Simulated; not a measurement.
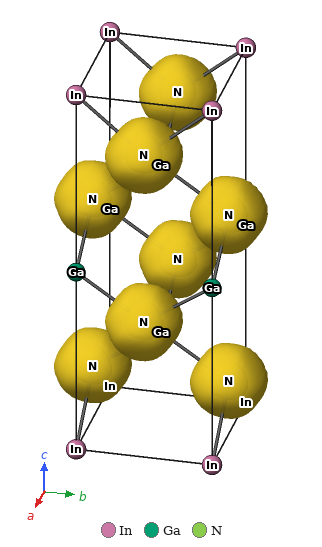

InGa₃N₄. Isosurface of the electron localisation function at 0.7 (yellow), seen at an oblique angle. Only the valence region is drawn (cores and ρ < 0.01 e/Å³ removed). Sticks mark near contacts.

Space group P-4m2; a structure generated by program, which may or may not match a known phase.

Theory: DFT PBE, scalar-relativistic, plane waves, PAW.

In a PAW calculation such maps are meaningful between the atoms, not at the nuclei.

The calculation's input:

```
crystal:
  lattice:
    - [3.2941060359, 0.0, 0.0]
    - [0.0, 3.2941060359, 0.0]
    - [0.0, 0.0, 9.3975081018]
  atoms:
    - { symbol: In, position: [0.0, 0.0, 0.0] }
    - { symbol: Ga, position: [0.5, 0.5, 0.2640547275] }
    - { symbol: Ga, position: [0.0, 0.0, 0.5] }
    - { symbol: Ga, position: [0.5, 0.5, 0.7359452725] }
    - { symbol: "N", position: [0.5, 0.0, 0.147425107] }
    - { symbol: "N", position: [0.0, 0.5, 0.3821529655] }
    - { symbol: "N", position: [0.5, 0.0, 0.6178470345] }
    - { symbol: "N", position: [0.0, 0.5, 0.852574893] }
basis:
  ecutwfc: 420
kpoints:
  mp_grid: { grid: [8, 8, 4] }
  band_path:
    path:
      - [[0.0, 0.0, 0.0], [0.0, 0.5, 0.0], [0.5, 0.5, 0.0], [0.0, 0.0, 0.0], [0.0, 0.0, 0.5], [0.0, 0.5, 0.5], [0.5, 0.5, 0.5], [0.0, 0.0, 0.5]]
      - [[0.0, 0.5, 0.0], [0.0, 0.5, 0.5]]
      - [[0.5, 0.5, 0.0], [0.5, 0.5, 0.5]]
    npoints: 14
hamiltonian:
  xc: pbe
scf:
  occupations: { method: gaussian, width: 0.02 }
  n_extra_bands: 20
output:
  forces: true
  stress: true
  eigenvalues: true
  populations: true
  dos: { projected: true, de: 0.02, nscf_kmesh: { grid: [12, 12, 6] } }
  bader: true
  write_density: true
  write_potential: true
  elf: true
  volumetric_format: npy
```

Command:

```sh
dft run input.yaml --threads 1 --pin off --max-ram 2560MiB --backend cpu --events-out ev --progress --plain --runs-dir out
```

Below, planes, directions and counts refer to the conventional cell (a = 3.29 Å, b = 3.29 Å, c = 9.40 Å, α = 90.00°, β = 90.00°, γ = 90.00°).

Question: Describe the localisation domains.

Answer: At this value the surface marks out four regions wrapped around N (the valence shell of each), counted in one cell of 8 atoms. Any copies at cell faces, edges or corners count once.

Values along the shortest contacts:
Ga–N (1.98 Å): the ELF peaks at about 0.85 in the valence shell of N, 0.7 Å from its nucleus, and is about 0.45 at the midpoint. In–N (2.15 Å): the ELF peaks at about 0.85 in the valence shell of N, 0.7 Å from its nucleus, and is about 0.25 at the midpoint: no localised pair shows between them.

Cost: the PBE single point behind this (8 atoms in its input) took 5.9 min (wall time) on one thread of Intel Xeon at 2.5 GHz (Skylake/Cascade Lake), with a peak memory of 0.69 GiB. The host was shared with other jobs. The program was a development build.
